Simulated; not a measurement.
Band-structure calculation, with input and output: Ga2AsP (part 2 of 2)

The same run, continued: Ga2AsP (8 atoms in the cell); DFT, r2SCAN, plane waves, PAW, no spin polarisation; cutoff 500 eV, 12×12×2 k-mesh, fixed occupations. The structure was built on a prototype by a generator; it need not be a known phase. The geometry comes from this level: r2SCAN.

Geometry of the input (Å; fractional positions):
```
3.9186  0.0000  0.0000
-1.9593  3.3936  0.0000
0.0000  0.0000  12.9193
P  0.6667  0.3333  -0.0033
As 0.6667  0.3333  0.5026
P  0.3333  0.6667  0.7530
As 0.3333  0.6667  0.2463
Ga 0.6667  0.3333  0.8128
Ga 0.6667  0.3333  0.3129
Ga 0.3333  0.6667  0.5696
Ga 0.3333  0.6667  0.0560
```

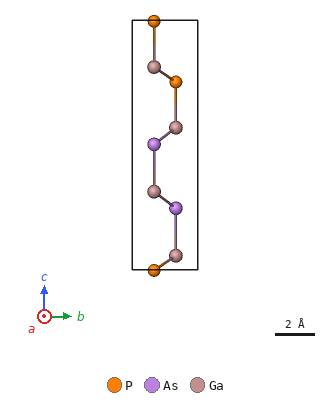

The structure (ball-and-stick view of the cell of the calculation, along the a axis).

### File bands.tsv, continued
```
3.482240	-35.806108	-35.802653	-35.801519	-35.792673	-35.789036	-35.788127	-35.787462	-35.787027	-35.774142	-35.772474	-15.519571	-15.478388	-15.447094	-15.383254	-15.375031	-15.367516	-15.352814	-15.338232	-15.324902	-15.314008	-15.313548	-15.286314	-15.237331	-15.235263	-15.219527	-15.210259	-15.192926	-15.169842	-15.168574	-15.146353	-11.335684	-11.211096	-10.701628	-10.484671	-7.292452	-7.173758	-6.465507	-6.397911	-3.793098	-3.627335	-2.984150	-2.646586	-2.250089	-2.063831	-1.808960	-1.522904	1.531886	1.719934	1.781039	1.952924	3.820245	4.054959
4.016719	-35.805835	-35.802349	-35.801900	-35.792430	-35.788219	-35.788145	-35.787863	-35.787369	-35.773248	-35.773238	-15.513599	-15.475640	-15.449297	-15.387671	-15.373842	-15.361138	-15.357199	-15.328150	-15.325634	-15.322661	-15.303876	-15.299318	-15.239572	-15.224849	-15.224323	-15.212865	-15.184087	-15.180992	-15.160230	-15.158481	-10.816887	-10.798823	-10.565214	-10.543963	-6.882259	-6.838245	-6.699853	-6.662291	-4.807998	-4.582083	-3.513655	-3.359574	-2.785728	-2.765865	-2.577006	-2.561482	3.068432	3.169389	3.563943	3.617997	3.753730	3.813332
```

### File rho_z.tsv
```
# z_ang	rho[e/angstrom^3]
# format = dft-planar-average/11
# lattice	3.918569240	0.000000000	0.000000000
# lattice	-1.959284620	3.393580509	0.000000000
# lattice	0.000000000	0.000000000	12.919312160
# sites	8
# site	15	1.959284620	1.131193503	-0.042581846
# site	33	1.959284620	1.131193503	6.493817421
# site	15	-0.000000000	2.262387006	9.728460870
# site	33	-0.000000000	2.262387006	3.182151869
# site	31	1.959284620	1.131193503	10.500672722
# site	31	1.959284620	1.131193503	4.042281239
# site	31	-0.000000000	2.262387006	7.359301578
# site	31	-0.000000000	2.262387006	0.723660668
0.000000	3.313475e-1
0.134576	3.959730e-1
0.269152	5.193201e-1
0.403729	7.712490e-1
0.538305	1.153481e0
0.672881	1.443133e0
0.807457	1.354229e0
0.942033	9.454437e-1
1.076609	5.371038e-1
1.211186	2.965712e-1
1.345762	1.863270e-1
1.480338	1.358121e-1
1.614914	1.110091e-1
1.749490	1.004890e-1
1.884066	9.971216e-2
2.018643	1.067135e-1
2.153219	1.212659e-1
2.287795	1.442477e-1
2.422371	1.821246e-1
2.556947	2.563948e-1
2.691523	4.085970e-1
2.826100	6.768273e-1
2.960676	1.030039e0
3.095252	1.326314e0
3.229828	1.400020e0
3.364404	1.227065e0
3.498980	9.668960e-1
3.633557	8.389679e-1
3.768133	9.765468e-1
3.902709	1.292631e0
4.037285	1.453883e0
4.171861	1.225230e0
4.306437	7.836970e-1
4.441014	4.297939e-1
4.575590	2.447427e-1
4.710166	1.626662e-1
4.844742	1.242441e-1
4.979318	1.058325e-1
5.113894	9.949742e-2
5.248471	1.018407e-1
5.383047	1.116925e-1
5.517623	1.291906e-1
5.652199	1.564935e-1
5.786775	2.047745e-1
5.921351	3.036768e-1
6.055928	4.987770e-1
6.190504	8.101458e-1
6.325080	1.162713e0
6.459656	1.386741e0
6.594232	1.354751e0
6.728808	1.120584e0
6.863385	8.848693e-1
6.997961	8.479582e-1
7.132537	1.077016e0
7.267113	1.384442e0
7.401689	1.415786e0
7.536265	1.074756e0
7.670842	6.384384e-1
7.805418	3.470044e-1
7.939994	2.080821e-1
8.074570	1.471173e-1
8.209146	1.187507e-1
8.343722	1.070166e-1
8.478299	1.062080e-1
8.612875	1.137179e-1
8.747451	1.286797e-1
8.882027	1.502120e-1
9.016603	1.757767e-1
9.151179	2.010216e-1
9.285756	2.228904e-1
9.420332	2.431533e-1
9.554908	2.678484e-1
9.689484	3.023534e-1
9.824060	3.508903e-1
9.958636	4.294378e-1
10.093213	5.891690e-1
10.227789	8.952750e-1
10.362365	1.281906e0
10.496941	1.460575e0
10.631517	1.230823e0
10.766093	7.868825e-1
10.900670	4.323066e-1
11.035246	2.470635e-1
11.169822	1.650084e-1
11.304398	1.270866e-1
11.438974	1.097917e-1
11.573550	1.051123e-1
11.708127	1.095816e-1
11.842703	1.217543e-1
11.977279	1.410335e-1
12.111855	1.656180e-1
12.246431	1.917153e-1
12.381007	2.151836e-1
12.515584	2.356880e-1
12.650160	2.580359e-1
12.784736	2.885344e-1
```

### File v_z.tsv
```
# z_ang	v_es[eV]	v_tot[eV]
# format = dft-planar-average/11
# xc	r2scan
# density_cutoff_ev	2000
# datasets	P=:simpson_from_first_knot:soft:shift=0	As=:simpson_from_first_knot:soft:shift=0	Ga=:simpson_from_first_knot:soft:shift=0
# lattice	3.918569240	0.000000000	0.000000000
# lattice	-1.959284620	3.393580509	0.000000000
# lattice	0.000000000	0.000000000	12.919312160
# sites	8
# site	15	1.959284620	1.131193503	-0.042581846
# site	33	1.959284620	1.131193503	6.493817421
# site	15	-0.000000000	2.262387006	9.728460870
# site	33	-0.000000000	2.262387006	3.182151869
# site	31	1.959284620	1.131193503	10.500672722
# site	31	1.959284620	1.131193503	4.042281239
# site	31	-0.000000000	2.262387006	7.359301578
# site	31	-0.000000000	2.262387006	0.723660668
0.000000	-2.389500e0	-1.415744e1
0.134576	-2.842957e0	-1.493490e1
0.269152	-2.508062e0	-1.475194e1
0.403729	-1.486013e0	-1.382658e1
0.538305	-6.565822e-2	-1.230112e1
0.672881	1.369704e0	-1.058220e1
0.807457	2.544085e0	-8.848555e0
0.942033	3.480532e0	-7.277719e0
1.076609	4.385993e0	-5.607125e0
1.211186	5.376826e0	-3.740298e0
1.345762	6.503120e0	-1.709532e0
1.480338	7.732517e0	1.779506e-1
1.614914	8.869274e0	1.645035e0
1.749490	9.654955e0	2.492120e0
1.884066	1.003783e1	2.873116e0
2.018643	1.008860e1	2.907663e0
2.153219	9.754701e0	2.227586e0
2.287795	8.929246e0	1.054531e0
2.422371	7.804289e0	-5.923258e-1
2.556947	6.820933e0	-2.198220e0
2.691523	6.253744e0	-3.460429e0
2.826100	6.053852e0	-4.359979e0
2.960676	5.959861e0	-5.048185e0
3.095252	5.617808e0	-5.901347e0
3.229828	4.760671e0	-7.227124e0
3.364404	3.515012e0	-8.816128e0
3.498980	2.238472e0	-1.027753e1
3.633557	1.278798e0	-1.127372e1
3.768133	9.068364e-1	-1.152835e1
3.902709	1.241718e0	-1.088795e1
4.037285	2.111706e0	-9.556168e0
4.171861	3.116523e0	-7.932957e0
4.306437	3.999367e0	-6.363421e0
4.441014	4.867849e0	-4.693696e0
4.575590	5.862972e0	-2.805839e0
4.710166	7.009225e0	-8.545070e-1
4.844742	8.219540e0	7.965839e-1
4.979318	9.245044e0	2.047729e0
5.113894	9.873413e0	2.691457e0
5.248471	1.012440e1	2.996111e0
5.383047	1.004160e1	2.733677e0
5.517623	9.519970e0	1.858233e0
5.652199	8.532327e0	4.846592e-1
5.786775	7.413196e0	-1.222042e0
5.921351	6.579788e0	-2.688901e0
6.055928	6.181757e0	-3.807193e0
6.190504	6.064784e0	-4.582383e0
6.325080	5.926736e0	-5.279515e0
6.459656	5.407710e0	-6.290631e0
6.594232	4.368176e0	-7.764328e0
6.728808	3.060193e0	-9.352140e0
6.863385	1.858860e0	-1.068010e1
6.997961	1.089985e0	-1.142983e1
7.132537	9.816475e-1	-1.135190e1
7.267113	1.551021e0	-1.041615e1
7.401689	2.510584e0	-8.931261e0
7.536265	3.461209e0	-7.330849e0
7.670842	4.299463e0	-5.765632e0
7.805418	5.194031e0	-4.025333e0
7.939994	6.235642e0	-2.074720e0
8.074570	7.415167e0	-2.555433e-1
8.209146	8.581938e0	1.228480e0
8.343722	9.458950e0	2.167046e0
8.478299	9.908111e0	2.662980e0
8.612875	9.983472e0	2.665442e0
8.747451	9.692502e0	2.016698e0
8.882027	8.963448e0	9.785869e-1
9.016603	7.638385e0	-9.029844e-1
9.151179	5.740682e0	-3.338699e0
9.285756	3.565684e0	-6.101422e0
9.420332	1.492264e0	-8.782304e0
9.554908	-2.759102e-1	-1.116445e1
9.689484	-1.694773e0	-1.314450e1
9.824060	-2.587014e0	-1.450642e1
9.958636	-2.741550e0	-1.488373e1
10.093213	-2.125540e0	-1.441789e1
10.227789	-9.169001e-1	-1.322821e1
10.362365	5.407183e-1	-1.161426e1
10.496941	1.877920e0	-9.877978e0
10.631517	2.922856e0	-8.232220e0
10.766093	3.807912e0	-6.670013e0
10.900670	4.722693e0	-4.941713e0
11.035246	5.746579e0	-2.999564e0
11.169822	6.911241e0	-1.006261e0
11.304398	8.127371e0	7.086440e-1
11.438974	9.146938e0	1.887242e0
11.573550	9.753777e0	2.462544e0
11.708127	9.966198e0	2.730202e0
11.842703	9.820144e0	2.294253e0
11.977279	9.277951e0	1.422900e0
12.111855	8.200192e0	-9.989948e-2
12.246431	6.501834e0	-2.384510e0
12.381007	4.386774e0	-5.044598e0
12.515584	2.228254e0	-7.824899e0
12.650160	3.231644e-1	-1.033364e1
12.784736	-1.256758e0	-1.250949e1
```

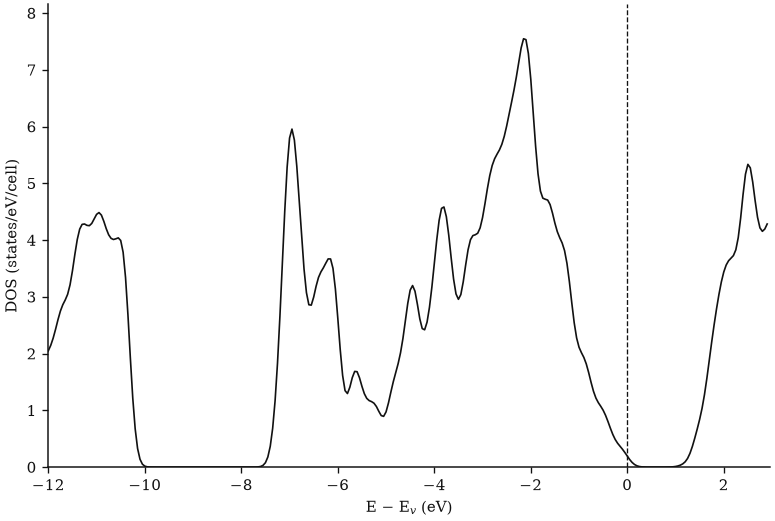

Density of states (the curve is built from the levels of the k mesh with Gaussians 0.3 eV wide, which also blur the band edges), with energies from the valence-band top. There is a gap of 1.19 eV on the k-point mesh. Small ripples come from the finite k-point mesh.

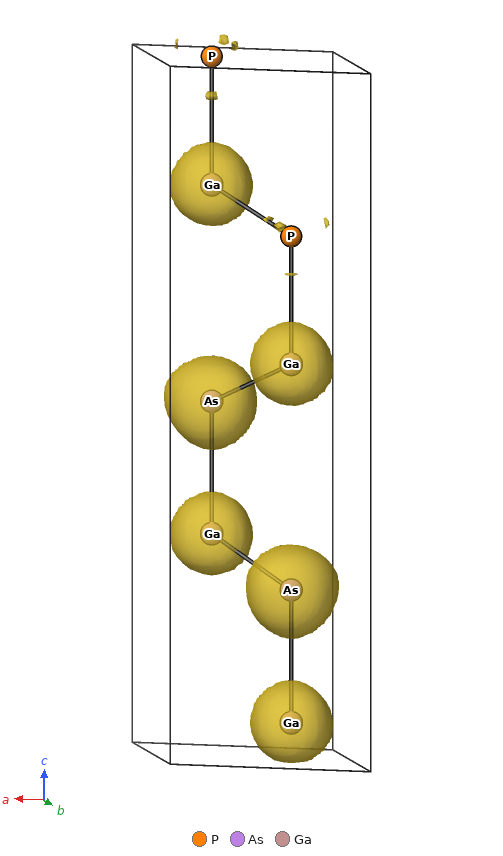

Isosurface of the valence pseudo-density at 0.8 e/Å³ (yellow), seen at an oblique angle. Sticks mark near contacts. The outline is the cell set on symmetry axes. At this value the density breaks into separate islands; it holds about 65 % of the electrons treated as valence (semicore included). It is pinched off along the Ga–P (2.37 Å) and Ga–As (2.42 Å) contacts. On the grid the lowest density along these lines, outside the cores, is 0.52 e/Å³ (Ga–P, 2.37 Å) and 0.5 e/Å³ (Ga–As, 2.42 Å). The fields are those of the smooth PAW valence density.

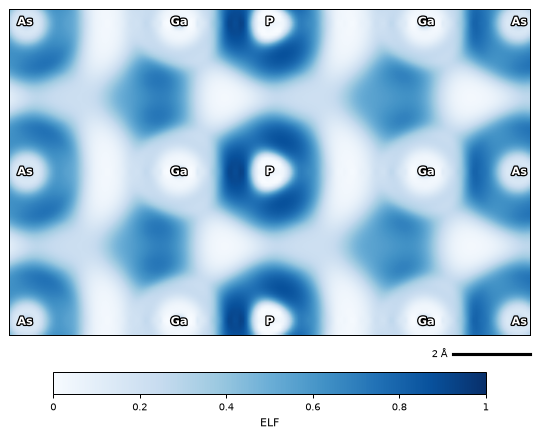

Electron localisation function on the (11̄0) plane of the conventional cell. Atoms in the plane: P, As and Ga. Ga–P (2.38 Å): the ELF is about 0.80 at the midpoint.

### Summary

- outcome: converged
- space group (tolerance 0.01 Å): P3m1 (156)
- electrons treated: 92
- free energy: −26412.3210 eV
- Fermi energy: 7.628 eV
- gap on the k-point mesh: 1.19 eV
- pressure: −0.02 GPa
- largest force (length of the vector): 0.004 eV/Å
- wall time: 31 s (CPU time 61 s)
- peak memory: 1 GiB

Hardware used: 2 threads of AMD EPYC 7R13 (Zen 3). The host was shared, and the program was a development build.
